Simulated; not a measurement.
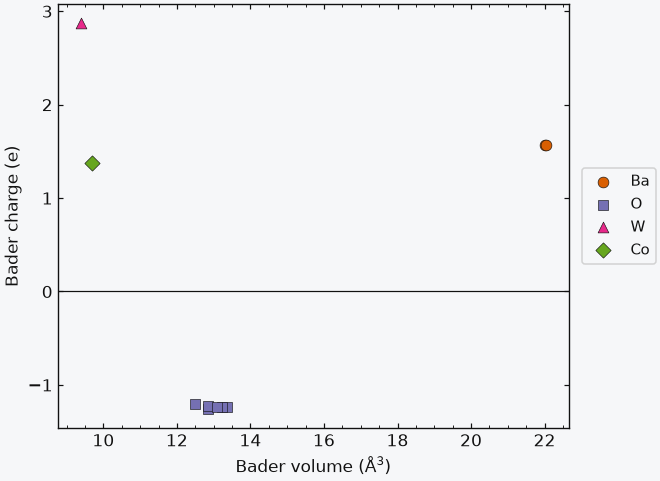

Bader charges of the atoms (positive: electrons lost), against the volumes of their basins.

System: Ba2CoWO6, space group P1, 10 atoms in the cell, a distorted cell.

```cif
data_structure
_symmetry_space_group_name_H-M 'P1'
_symmetry_Int_Tables_number 1
_cell_length_a 5.7712
_cell_length_b 5.7764
_cell_length_c 5.8169
_cell_angle_alpha 61.696
_cell_angle_beta 60.625
_cell_angle_gamma 61.465
_cell_volume 140.98
loop_
_atom_site_label
_atom_site_type_symbol
_atom_site_symmetry_multiplicity
_atom_site_Wyckoff_symbol
_atom_site_fract_x
_atom_site_fract_y
_atom_site_fract_z
_atom_site_occupancy
Ba1 Ba 1 a 0.22516 0.26304 0.26444 1
Ba2 Ba 1 a 0.73920 0.74675 0.75245 1
Co1 Co 1 a 0.97397 0.00718 0.99121 1
O1 O 1 a 0.73576 0.25026 0.74983 1
O2 O 1 a 0.73559 0.73108 0.26836 1
O3 O 1 a 0.25967 0.73296 0.25488 1
O4 O 1 a 0.24974 0.27196 0.72375 1
O5 O 1 a 0.75336 0.25343 0.26077 1
O6 O 1 a 0.26428 0.73538 0.73671 1
W1 W 1 a 0.50952 0.50023 0.48786 1
```

Method: DFT with PBE, PAW plane waves, Ueff = 3.45 eV on Co d, spin-polarised, 4×4×4 k mesh, 420 eV cutoff, Fermi-Dirac smearing of 0.1 eV.

What are the charges by element?

The Bader charges are W +2.87 e, Ba +1.57 e, Co +1.37 e and O from −1.26 to −1.20 e. Summed over the cell, Ba gives up most (3.1 e) and O takes most (7.4 e).

Which atoms take the most room?

Ba has the largest basins, 22.0 Å³ on average, and W the smallest, 9.4 Å³.

The atoms aren't at rest in this cell (largest force 3.0 eV/Å), so the relaxed material can differ. Spin-orbit coupling is left out, which matters for W.

The run behind this (10 atoms in its input) took 99 s of wall time on 2 threads (processor not recorded). The program was a development build.
